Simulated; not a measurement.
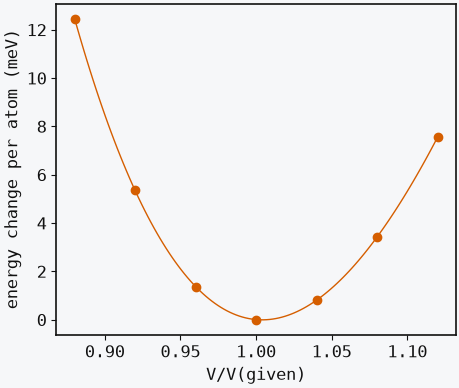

The figure shows the energy change per atom against V/V(given).

Method: plane-wave DFT, scalar-relativistic PAW made under PBE with cores redone for the functional, no dispersion; the given relaxed cell is scaled uniformly, energy at zero smearing counts from the unscaled cell, pressure at the given Fermi-Dirac smearing is positive in compression. Level: RPBE, no spin polarisation.

### For which of these solids was it computed?
A. Ga, Fm-3m (No. 225), 19.7 Å³/atom
B. Li, Fd-3m (No. 227), 27.0 Å³/atom
C. W, Fd-3m (No. 227), 25.3 Å³/atom
D. Cs, P6/mmm (No. 191), 131.9 Å³/atom

D, Cs: energy change per atom from 0.00 meV to 12.46 meV, V0 132.4 Å³/atom, B0 1.62 GPa. The others give: W, energy change per atom from 0 meV to 156 meV, V0 25.22 Å³/atom, B0 115 GPa; Ga, energy change per atom from 0.00 meV to 45.59 meV, V0 19.57 Å³/atom, B0 44 GPa; Li, energy change per atom from 0.00 meV to 7.30 meV, V0 27.03 Å³/atom, B0 5.17 GPa.

Cost: 28 timed runs behind this (RPBE equation of state) took 0.43 to 3.5 s of wall time each (median 0.97 s), on 2 threads of Arm Neoverse V2 or Intel Xeon 6975P-C (Granite Rapids), where recorded. Some hosts were shared with other jobs. The program was a development build.
